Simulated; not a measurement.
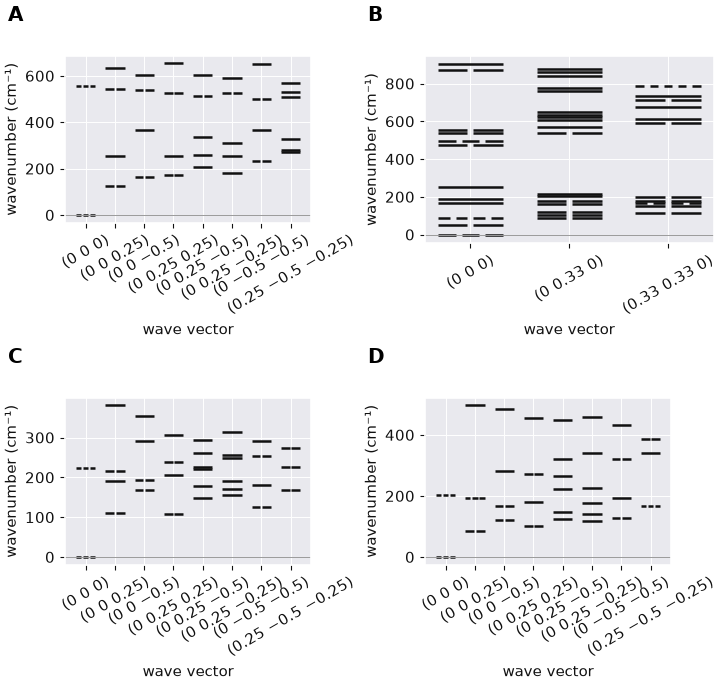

Each panel shows the phonon frequencies at several wave vectors (in fractions of the reciprocal vectors of the given cell) for one of these solids: BeS, F-43m (No. 216), 14.5 Å³/atom; MgS, Fm-3m (No. 225), 17.9 Å³/atom; NaH, P6_3/mmc (No. 194), 14.2 Å³/atom; ZnO, Fm-3m (No. 225), 10.1 Å³/atom.

Calculation: harmonic phonon frequencies at the irreducible points of a q mesh with atoms at rest in the given cell, q in fractions of the reciprocal cell vectors, no long-range term at q = 0, imaginary frequencies are negative, the first points where there are many; plane waves with PAW datasets. Level: PBE, no spin polarisation.

> Match the panels to the solids.

A is BeS (modes from 0.0 to 653.6 cm⁻¹); B is NaH (modes from 0.0 to 901.9 cm⁻¹); C is MgS (modes from 0.0 to 380.6 cm⁻¹); D is ZnO (modes from 0.0 to 496.5 cm⁻¹).

Timing: 4 timed runs behind this (PBE phonon) took 44 s to 13 min of wall time each, on one thread of various Arm Neoverse and Intel Xeon processors. The hosts were shared, and the program was a development build.
